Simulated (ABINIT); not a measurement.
# Ga (P6/mmm) in ABINIT: a series of runs

One crystal, Ga, is run at these levels: PBE; tasks: single point.

Everything below comes from runs of ABINIT 10.8.3 (patched build). Logs are shortened: lines on timing, memory, paths and dates and some standing lists are left out, and cuts for length are marked. The log counts tension as positive stress, the text compression.

## Step 1: The structure

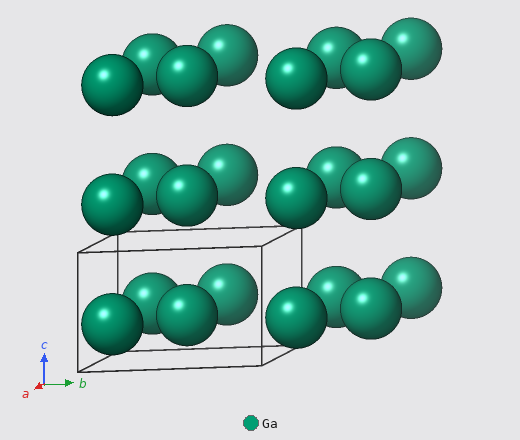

The structure, seen slightly off an axis (gallium teal).

The cell was built by a generator and needn't be a form met in nature.

## Step 2: Single point, PBE

run.abi

```
# Pseudopotentials
pp_dirpath "./"
pseudos "Ga.upf"

# Structure
acell 8.4082796997 8.408294156 5.2254706798
rprim
     1.0000000000     0.0000000000     0.0000000000
    -0.5000002641     0.8660252513     0.0000000000
     0.0000000000     0.0000000000     1.0000000000
ntypat 1
znucl 31
natom 2
typat 1 1
xcart
    -0.0000255807     2.5689195112     1.3826000000
     2.2247555807     1.2844404888     1.3826000000 Angstrom

# Plane-wave basis
ecut 40.0

# k points
kptopt 1
ngkpt 7 7 10
nshiftk 1
shiftk 0.0 0.0 0.0

# Exchange and correlation
ixc 11

# Bands and occupations
nband 17
occopt 3
tsmear 0.05 eV

# SCF cycle
nstep 100
tolvrs 1.0e-10

# Output
iomode 3
prtwf 0
prtden 0
prteig 0
prtebands 0
enunit 1
```

Potentials or basis: PseudoDojo NC SR PBE v0.4.1 standard.

The run is started by

```console
$ abinit run.abi > log 2>&1
```

run.abo:

```text
.Version 10.8.3 of ABINIT
 Symmetries : space group Cm m m (# 65); Bravais oC (1-face-center ortho.)
================================================================================
 Values of the parameters that define the memory need of the present run
     intxc =       0    ionmov =       0      iscf =       7    lmnmax =       6
     lnmax =       6     mgfft =      48  mpssoang =       3    mqgrid =    3001
     natom =       2  nloc_mem =       1    nspden =       1   nspinor =       1
    nsppol =       1      nsym =       8    n1xccc =    2501    ntypat =       1
    occopt =       3   xclevel =       2
       mpw =        3894          nfft =       69120          nkpt =          96
================================================================================
================================================================================

--------------------------------------------------------------------------------
------------- Echo of variables that govern the present computation ------------
--------------------------------------------------------------------------------
 -outvars: echo values of preprocessed input variables --------
            acell      8.4082869278E+00  8.4082869278E+00  5.2254706798E+00 Bohr
              amu      6.97230000E+01
             ecut      4.00000000E+01 Hartree
           enunit           1
                       outvar_i_n : Printing only first  50 k-points.
              ixc          11
                       outvar_i_n : Printing only first  50 k-points.
         kptrlatt        7    0    0      0    7    0      0    0   10
          kptrlen      5.22547068E+01
            natom           2
            nband          17
            ngfft          48      48      30
             nkpt          96
            nstep         100
             nsym           8
           ntypat           1
                       prtocc : prtvol=0, do not print more k-points.
           occopt           3
           prtden           0
        prtebands           0
           prteig           0
            prtwf           0
            rprim      1.0000000000E+00  1.4889468191E-06  0.0000000000E+00
                      -5.0000155357E-01  8.6602450683E-01  0.0000000000E+00
                       0.0000000000E+00  0.0000000000E+00  1.0000000000E+00
          spgroup          65
           tolvrs      1.00000000E-10
           tsmear      1.83746611E-03 Hartree
            typat      1  1
                       outvars : Printing only first  50 k-points.
           xangst     -2.6855718322E-05  2.5689173028E+00  1.3826000000E+00
                       2.2247568557E+00  1.2844426972E+00  1.3826000000E+00
            xcart     -5.0749952544E-05  4.8545501424E+00  2.6127353417E+00
                       4.2041811540E+00  2.4272449221E+00  2.6127353417E+00
             xred      3.3333000024E-01  6.6667000046E-01  5.0000000034E-01
                       6.6667000047E-01  3.3333000024E-01  5.0000000034E-01
            znucl       31.00000

[... 94 lines left out ...]
 Integrated electronic density in atomic spheres:
 ------------------------------------------------
 Atom  Sphere_radius  Integrated_density
    1        2.00000         10.80946942
    2        2.00000         10.80946942
================================================================================

 ----iterations are completed or convergence reached----

 Mean square residual over all n,k,spin=   71.454E-08; max=  38.205E-05
 reduced coordinates (array xred) for    2 atoms
       0.333330000241      0.666670000461      0.500000000341
       0.666670000467      0.333330000235      0.500000000341
 rms dE/dt=  3.1104E-05; max dE/dt=  3.8095E-05; dE/dt below (all hartree)
    1      -0.000038094564      0.000038094564      0.000000000000
    2       0.000038094564     -0.000038094564      0.000000000000

 cartesian coordinates (angstrom) at end:
    1     -0.00002685571832     2.56891730280018     1.38260000000000
    2      2.22475685571832     1.28444269719982     1.38260000000000

 cartesian forces (hartree/bohr) at end:
    1      0.00000453060137    -0.00000261573400    -0.00000000000000
    2     -0.00000453060137     0.00000261573400    -0.00000000000000
 frms,max,avg= 3.0203980E-06 4.5306014E-06   0.000E+00  0.000E+00  0.000E+00 h/b

 cartesian forces (eV/Angstrom) at end:
    1      0.00023297288943    -0.00013450645055    -0.00000000000000
    2     -0.00023297288943     0.00013450645055    -0.00000000000000
 frms,max,avg= 1.5531511E-04 2.3297289E-04   0.000E+00  0.000E+00  0.000E+00 e/A
 length scales=  8.408286927831  8.408286927831  5.225470679800 bohr
              =  4.449473821923  4.449473821923  2.765199998116 angstroms
 Fermi (or HOMO) energy (eV) =   3.45928   Average Vxc (eV)=  -9.62096
 Eigenvalues (   eV  ) for nkpt=  96  k points:
 kpt#   1, nband= 17, wtk=  0.00204, kpt=  0.0000  0.0000  0.0000 (reduced coord)
 -11.66132  -11.44122  -11.43028  -11.43026  -11.30407  -11.30405  -11.27813  -11.27812
 -11.15793  -11.15792   -6.54935    1.98235    2.91037    2.91063    6.65884    6.65917
   9.61872
 prteigrs : prtvol=0 or 1, do not print more k-points.

--- !EnergyTerms
iteration_state     : {dtset: 1, }
comment             : Components of total free energy in Hartree
kinetic             :  1.25157412725221E+02
hartree             :  4.95175240232567E+01
xc                  : -4.18204996668497E+01
Ewald energy        : -8.40118255372004E+01
psp_core            :  4.01351799425247E+00
local_psp           : -1.29532315899877E+02
non_local_psp       : -7.62599252847973E+01
internal            : -1.52936111645995E+02
'-kT*entropy'       : -2.27324574271738E-04
total_energy        : -1.52936338970569E+02
total_energy_eV     : -4.16160979077443E+03
band_energy         : -8.50464588202607E+00
...

 Cartesian components of stress tensor (hartree/bohr^3)
  sigma(1 1)= -2.01507409E-05  sigma(3 2)=  0.00000000E+00
  sigma(2 2)= -2.01863734E-05  sigma(3 1)=  0.00000000E+00
  sigma(3 3)=  2.60667685E-05  sigma(2 1)= -3.08583881E-08

-Cartesian components of stress tensor (GPa)         [Pressure=  1.3995E-01 GPa]
- sigma(1 1)= -5.92855266E-01  sigma(3 2)=  0.00000000E+00
- sigma(2 2)= -5.93903609E-01  sigma(3 1)=  0.00000000E+00
- sigma(3 3)=  7.66910808E-01  sigma(2 1)= -9.07885123E-04

== END DATASET(S) ==============================================================
================================================================================

 -outvars: echo values of variables after computation  --------
            acell      8.4082869278E+00  8.4082869278E+00  5.2254706798E+00 Bohr
           etotal     -1.5293633897E+02
            fcart      4.5306013683E-06 -2.6157340041E-06 -0.0000000000E+00
                      -4.5306013683E-06  2.6157340041E-06 -0.0000000000E+00
            rprim      1.0000000000E+00  1.4889468191E-06  0.0000000000E+00
                      -5.0000155357E-01  8.6602450683E-01  0.0000000000E+00
                       0.0000000000E+00  0.0000000000E+00  1.0000000000E+00
           strten     -2.0150740915E-05 -2.0186373382E-05  2.6066768540E-05
                       0.0000000000E+00  0.0000000000E+00 -3.0858388109E-08
           xangst     -2.6855718322E-05  2.5689173028E+00  1.3826000000E+00
                       2.2247568557E+00  1.2844426972E+00  1.3826000000E+00
             xred      3.3333000024E-01  6.6667000046E-01  5.0000000034E-01
                       6.6667000047E-01  3.3333000024E-01  5.0000000034E-01
 Calculation completed.
```

Run time: 2.7 min. Hardware: 1 thread of Arm Neoverse V2, shared host; peak memory 0.17 GiB.

What came out:

| Property | Result |
| --- | --- |
| Free energy | -4161.6098 eV |
| Pressure | 0.1 GPa |
| Band gap on the k mesh | none (metal or under the smearing width) |
| Valence electrons inside the program's atomic spheres | Ga 10.81 (radii [1.0584] Å) |

## Step 3: Single point, PBE

Changes to run.abi since step 2:

```diff
@@ -19,3 +19,3 @@
 # Plane-wave basis
-ecut 40.0
+ecut 57.0
 
@@ -31,3 +31,3 @@
 # Bands and occupations
-nband 17
+nband 26
 occopt 3
```

Potentials or basis: PseudoDojo NC SR PBE v0.4 stringent.

The run is started by

```console
$ abinit run.abi > log 2>&1
```

Wall time 9.1 min (1 thread of Arm Neoverse V2, shared host); peak memory 0.34 GiB.

It converged, with:

```yaml
Free_energy: -13514.4980 eV
Pressure: 0.1 GPa
Band_gap_on_the_k_mesh: none (metal or under the smearing width)
Valence_electrons_inside_the_program's_atomic_spheres: Ga 18.80 (radii [1.0584] Å)
```

Stress tensor (GPa, compression positive):
```
 0.49  0.00  0.00
 0.00  0.49  0.00
 0.00  0.00 -0.81
```

Levels at points of the mesh, in eV from the Fermi level:
```tsv
k point	band 19	band 20	band 21	band 22	band 23	band 24
(0.00, 0.00, 0.00)	-10.01	-1.48	-0.55	-0.55	3.20	3.20
(0.00, 0.00, 0.50)	-5.89	-3.68	2.52	2.52	2.78	3.58
```
